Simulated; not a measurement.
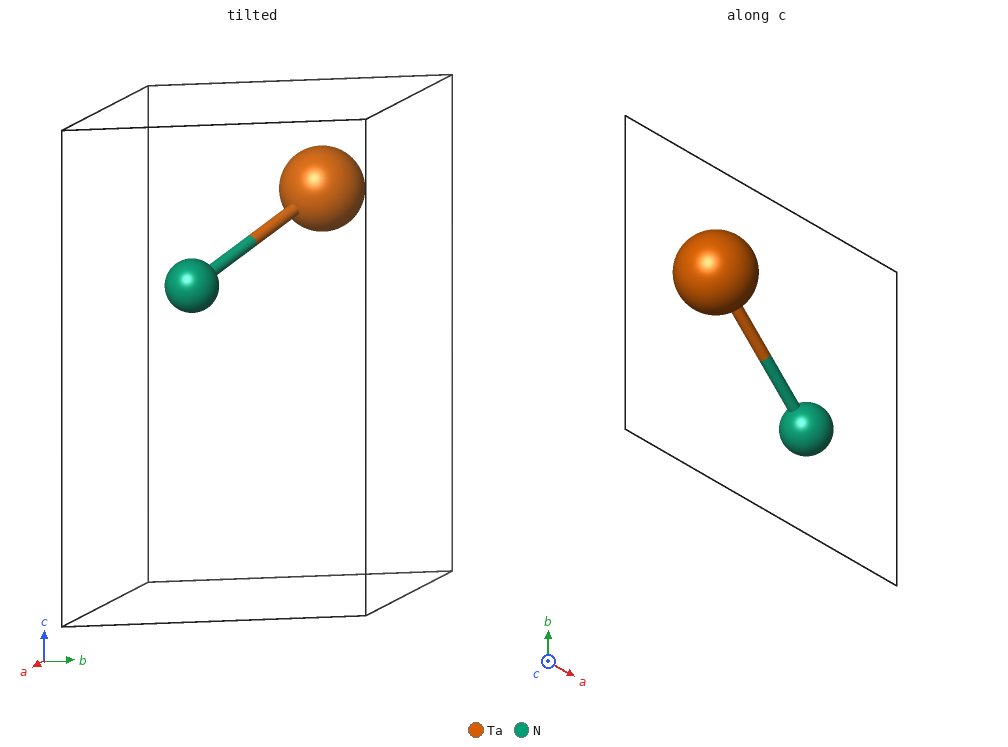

We look at a ball-and-stick model of the crystal slightly off an axis and along the c axis. The conventional unit cell is drawn as a box. Cell: a = 3.14 Å, b = 3.14 Å, c = 5.03 Å, α = 90.00°, β = 90.00°, γ = 120.00°.

The structure comes from a random cell made by a generator, so it need not be a real form of the compound. Earlier steps of the study, as a rule a relaxation of our own, may have changed the cell and positions, so they can lie some per cent off the listed ones. The program was used for an electronic-structure calculation on it.

What can be read from this drawing?

Answer. Formula: TaN. The structure has P3m1 (No. 156) symmetry and a primitive hexagonal lattice. In the cell are 1 Ta, 1 N, which makes 1 formula unit. Ta is surrounded by three N in a trigonal pyramidal arrangement at about 2.0 Å. The neighbours of N are three Ta in a trigonal pyramidal arrangement at about 2.0 Å. Some metal-metal contacts may not be counted. The contacts within bonding distance build TaN layers parallel to (001).

Computed with DFT PBE, scalar-relativistic, plane waves, PAW. Settings: 420 eV cutoff, 12×12×8 k-points, Gaussian smearing of 0.02 eV, no spin polarisation.

How large a gap does the method give, if there is one?

Answer. A semiconductor at this level, with a gap of 0.45 eV, indirect.

How are the electrons shared out in a Bader analysis?

Answer. Ta +1.53 e; N -1.53 e.

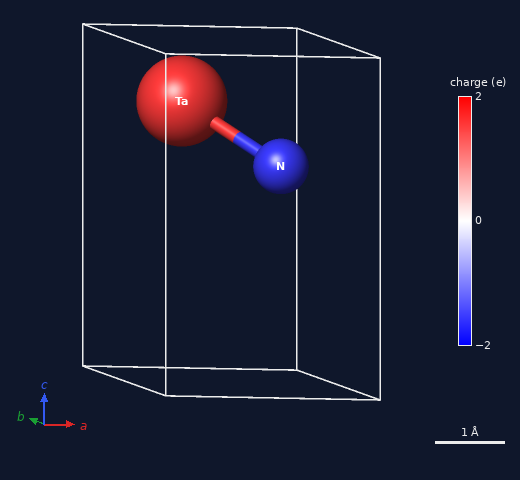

The atoms coloured by those charges. The run's cell of 2 atoms is drawn.

Do the forces and the stress vanish for this geometry?

Answer. Yes. All forces vanish to within 0.01 eV/Å. The pressure is 0.0 GPa, close to zero.

Time and hardware: the PBE single point behind this (2 atoms in its input) took 46 s on one thread of AMD EPYC 7B13 (Zen 3), with a peak memory of 0.44 GiB. The command was `dft run input.yaml --threads 1 --pin off --max-ram 2560MiB --backend cpu --events-out ev --progress --plain --runs-dir out`. The host was shared, so the time is rough. The program was a development build.
